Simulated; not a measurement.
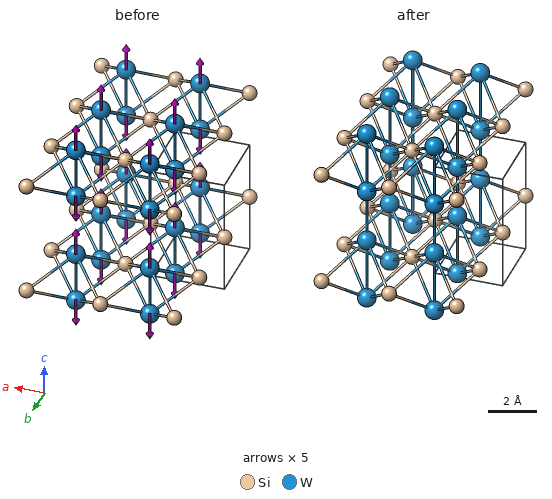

The structure of solid SiW2 (a generated structure, set up in P4/mmm) (coarse preliminary run) before (left) and after (right) a relaxation, at one scale. The purple arrows give the displacements (the part carried along by the change of the cell is left out), magnified 5 times.

The picture is a ball-and-stick view of the cell of the calculation, repeated 2 × 3 × 2 with one cell outlined, seen from a free direction.

Theory: DFT PBE, scalar-relativistic, plane waves, PAW. (plane-wave cutoff 420 eV; k-point mesh 6 × 6 × 4; occupations gaussian; smearing width 0.1 eV; no spin polarisation; cell and atoms relaxed; force threshold 0.04 eV/Å; at most 70 steps)

### What changed between the two?

The largest moves relative to the cell, 0.26 Å, are those of W atoms. Si stays in place. The drawn cell changes as follows: a = b 3.314 → 3.030 Å (−8.6 %), c 5.262 → 5.388 Å (+2.4 %); the volume changes by −14.4 %. Near-neighbour distances that change, for instance: W–W 2.330 → 2.907 Å, W–W 2.932 → 2.481 Å, W–W 3.314 → 3.030 Å, Si–W 2.617 → 2.589 Å. Bond angles that change, for instance: Si–W–Si 127.1° → 111.7°, Si–W–W 63.6° → 55.8°, Si–W–Si 78.6° → 71.6°. The space group stays P4/mmm (No. 123). After 6 accepted moves (8 points after the start) the energy has fallen by 267 meV per atom. The largest force component goes from 1.7 to 0.0088 eV/Å. Pressure: −6.82 GPa at the start and −0.03 GPa at the end. The line search rejected the trial step at point 4 of the run, counted from 0. At 1 point the geometry stayed and the basis and grid were re-selected for the new cell (energy shift of 0.5 meV per atom at most each time). Cost: 11 s on 1 thread of Intel(R) Xeon(R) 6975P-C (Granite Rapids), with other jobs on the host, peak memory 0.39 GiB.
